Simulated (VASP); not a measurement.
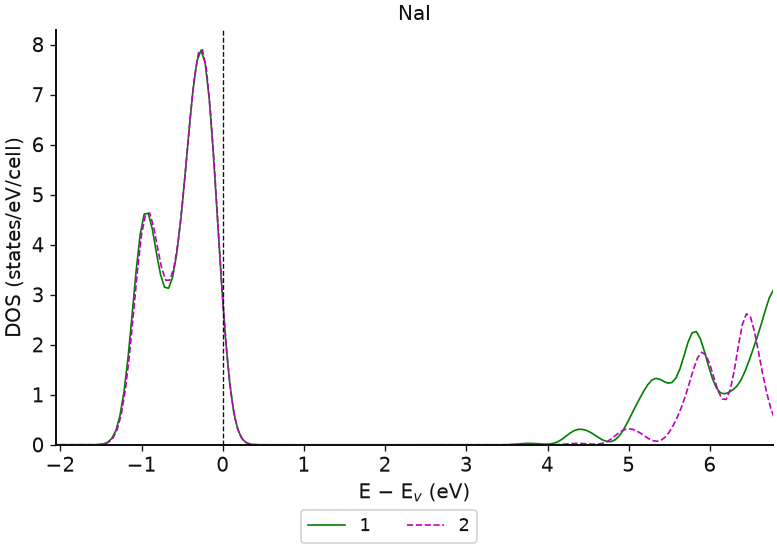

Total densities of states of NaI, space group I-4m2, 2 atoms in the cell, zincblende type, biaxial (xy) strain +1.2%, by two methods on the same cell. The curves are built from the levels of the k mesh with Gaussians 0.3 eV wide, which also blur the band edges. Each is counted from its own valence-band top.

Which curve is which? The methods: r2SCAN (VASP), PBE (VASP).

1 is PBE (VASP); 2 is r2SCAN (VASP). PBE (VASP) gives a gap of 3.77 eV and r2SCAN (VASP) gives a gap of 4.37 eV.

Settings. PBE (VASP): DFT, PBE, plane waves, PAW, 6×6×6 k mesh, 520 eV cutoff, Fermi-Dirac smearing of 0.02 eV (VASP 6.6.1). r2SCAN (VASP): DFT, r2SCAN, plane waves, PAW, 6×6×6 k mesh, 520 eV cutoff, Gaussian smearing of 0.01 eV (VASP).

Spin-orbit coupling is left out, which matters for I.

Wall-clock times with 2 atoms in the input: PBE single point, 18 s; r2SCAN single point, 84 s. They ran on one MPI rank of Intel Xeon 6975P-C. Launch command: `mpirun -np 1 vasp_std`. This isn't a like-for-like benchmark. The hosts were shared with other jobs.
